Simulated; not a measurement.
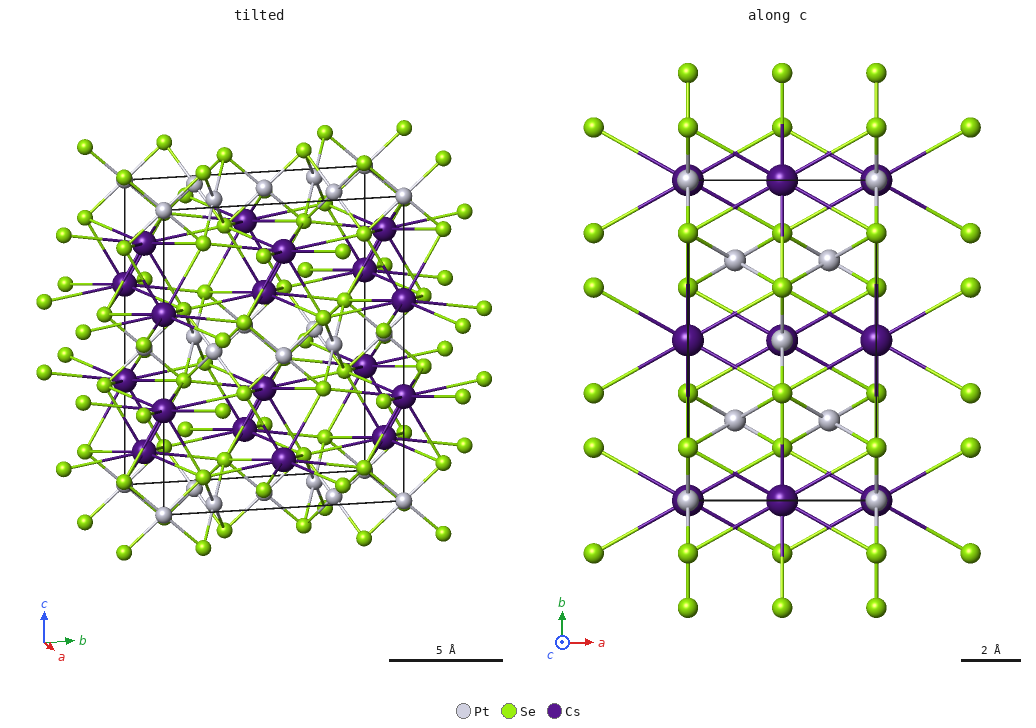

Drawn in the ball-and-stick manner and seen slightly off an axis and along the c axis. The conventional unit cell is drawn as a box. Some neighbours outside the box are added. Cell: a = 6.50 Å, b = 11.04 Å, c = 13.83 Å, α = 90.00°, β = 90.00°, γ = 90.00°.

About the cell: it is a generated cell, made by putting these elements into a known structure type (the compound may or may not exist in this form), and it is unrelaxed. It was run through an electronic-structure code as a DFT input.

Question: Describe the crystal.

Answer: The material is Cs₂Pt₃Se₄. The lattice is face-centred orthorhombic and the space group Fmmm (No. 69). Counting shared atoms by their share gives 8 Cs, 12 Pt, 16 Se, or 36 atoms. The neighbours of Pt are four Se in a distorted square planar arrangement at about 2.4 Å. Each Se has four Cs and three Pt (about 3.6 to 3.8 Å to Cs, 2.5 Å to Pt). Cs bonds to eight Se at about 3.6 to 3.8 Å. With all bonds counted the structure is a three-dimensional framework. Leaving out the bonds to Cs, what remains is Pt3Se4 layers parallel to (001).

Run with DFT, PAW plane waves, PBE and these settings: a cutoff energy of 420 eV, k-points about 0.24 Å⁻¹ apart, Fermi-Dirac smearing of 0.012 eV, no spin polarisation.

Question: Is it conducting or gapped at this level?

Answer: A semiconductor at this level, with a gap of 1.21 eV on the k-mesh.

Question: What are the atomic charges by Bader's partition?

Answer: Cs +0.77 e; Pt -0.10 e; Se -0.31 e.

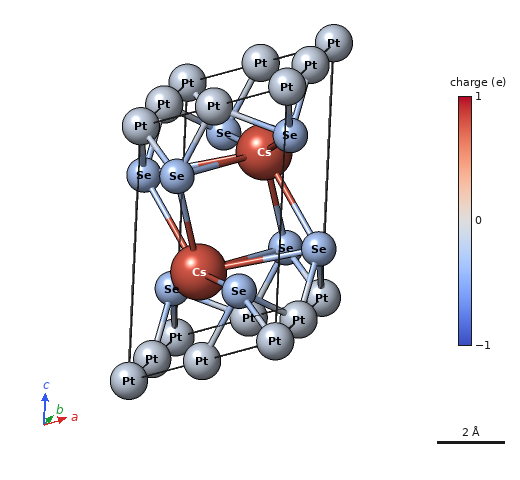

The atoms coloured by those charges. The run's cell of 9 atoms is drawn, so axes and origin can differ from the first picture.

Question: Is the structure relaxed at this level of theory?

Answer: No. The largest force is 0.56 eV/Å, on Se. The pressure is 4.6 GPa, so the cell would expand.

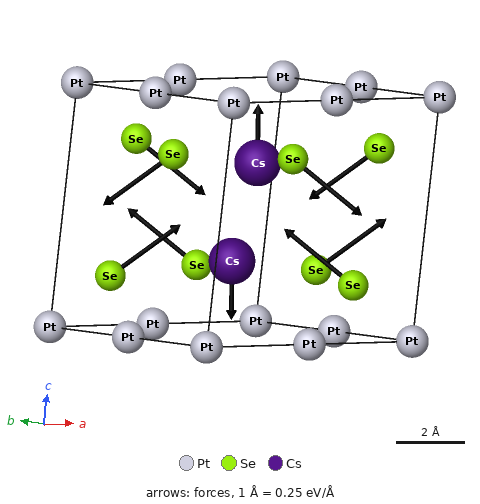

The forces as arrows. The run's cell of 9 atoms is drawn, so axes and origin can differ from the first picture.

The run behind this (9 atoms in its input) took 2.1 min of wall time on one thread (processor not recorded). The program was a development build.
